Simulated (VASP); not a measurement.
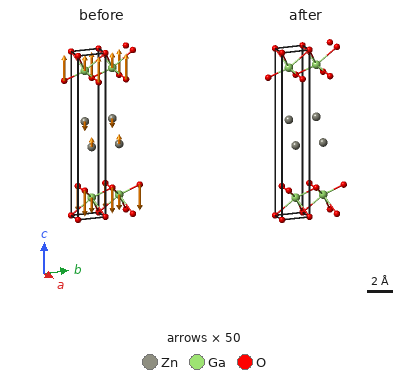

The structure of solid Zn2Ga2O3 (a generated structure, set up in P-3m1) before (left) and after (right) a relaxation, at one scale. The orange arrows give the displacements (the part carried along by the change of the cell is left out), 50 times their true length.

The picture is a ball-and-stick view of the cell of the calculation, repeated 1 × 2 × 1 with one cell outlined, seen slightly off an axis.

The run lets cell and atoms move.

Method: VASP 6.6.1, Kohn-Sham DFT of a periodic cell, PBE, VASP PAW PBE potentials, recommended.

Input file:
```
ALGO = Normal ; EDIFF = 1E-7
EDIFFG = -0.005 ; ENCUT = 520
GGA = PE ; IBRION = 2
ISIF = 3 ; ISMEAR = 0
KPAR = 4 ; LASPH = T
LCHARG = F ; LREAL = F
LWAVE = F ; NELM = 120
NSW = 60 ; POTIM = 0.3
PREC = Accurate ; SIGMA = 0.1
```

Command:
```bash
cat potpaw_PBE.64/Zn/POTCAR potpaw_PBE.64/Ga_d/POTCAR potpaw_PBE.64/O/POTCAR > POTCAR
mpirun -np 4 vasp_std > vasp.out
```

### Describe what moved and what it gained.

Over 23 geometry steps the energy falls by 1.7 meV per cell of the calculation. The largest force component goes from 0.0082 to 0.0048 eV/Å. The pressure goes from 0.16 to 0.01 GPa. The largest moves relative to the cell, 0.043 Å, are those of O atoms. By element the largest moves are O 0.043 Å, Ga 0.026 Å, Zn 0.016 Å. The drawn cell changes as follows: a = b unchanged at 2.980 Å, c 13.521 → 13.776 Å (+1.9 %); the volume changes by +1.9 %. The space group stays P-3m1 (No. 164).

Limits of the set-up: without a dispersion correction the spacing of layers or molecules that only dispersion holds together is unreliable.

Time and hardware: the PBE cell relaxation behind this (7 atoms in its input) took 20 min on 4 MPI ranks of Intel Xeon Platinum 8559C (Emerald Rapids). The host was shared with other jobs, which can slow a run.
